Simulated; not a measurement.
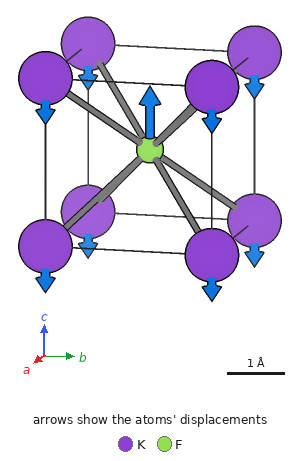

The lowest optical mode of solid KF (a generated structure) at a fixed volume, space group Pm-3m (No. 221), at the zone centre. Displacements are drawn as blue arrows; their common scale and sign are arbitrary. A ball-and-stick model of the cell of the calculation, seen slightly off an axis.

Level of theory: DFT PBEsol, scalar-relativistic, plane waves, PAW. Settings: plane-wave cutoff 420 eV; k-point mesh 8 × 8 × 8; occupations fixed; no spin polarisation.

Frequencies are those without the non-analytic (LO–TO) term.

Is this crystal at a minimum with respect to the drawn distortion?

Yes: this softest mode has a real frequency, and so have all others here. That speaks for this wave vector alone: the rest of the zone isn't judged here. This is the T₁u mode (triply degenerate; one member of the set is drawn) at 220 cm⁻¹, the only optical level, infrared-active by symmetry. The F sublattice moves against the K sublattice, along c; the kinetic energy is shared as F 67 %, K 33 %. Its infrared intensity is 7.8 (D/Å)²/amu for the set. The value is the transverse one; the longitudinal partner lies at 365 cm⁻¹.

Cost: the PBEsol phonon run behind this needed 31 s (wall time) on one thread (processor not recorded). Command: `dft run input.yaml --threads 1 --pin off --max-ram 1228MiB --backend cpu --events-out ev --progress --plain --runs-dir out`. The program was a development build.
